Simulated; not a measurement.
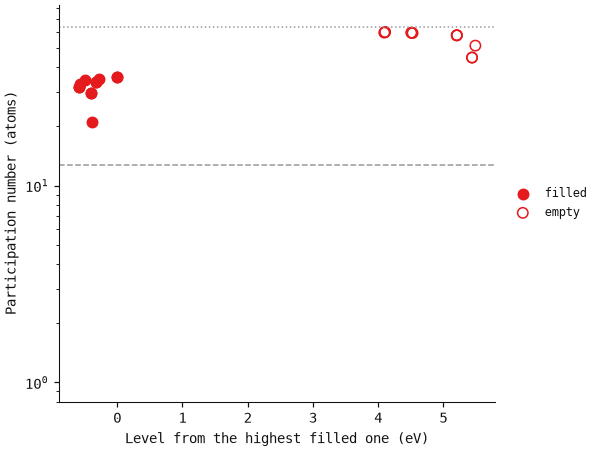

Levels near the gap of a 64-atom cell against the number of atoms over which each spreads (dotted: all atoms; dashed: a fifth of them). Host CaS with Cl on a site of S.

Structure: S₃₁ClCa₃₂ (defect cell), 64 atoms in the cell, cell charge +1 e.

Computed with an electronic-structure code: DFT, HSE06, PAW, plane waves, one k point, (0.25, 0.25, 0.25), Fermi-Dirac smearing of 0.01 eV.

### Which of these levels are localised (under the dashed line)?

No level is localised: every one shown spreads over more than a fifth of the cell's atoms.

### How far apart are the highest filled and the lowest empty level?

The lowest empty level lies 4.09 eV above the highest filled one.

One k point in a finite cell, so levels carry errors of tenths of an eV.

Timing: a run of the HSE06 single point behind this (64 atoms in its input) took 21 s of wall time on one NVIDIA GB200 GPU, with 8 threads of Arm Neoverse V2. The host was shared, and the program was a development build.
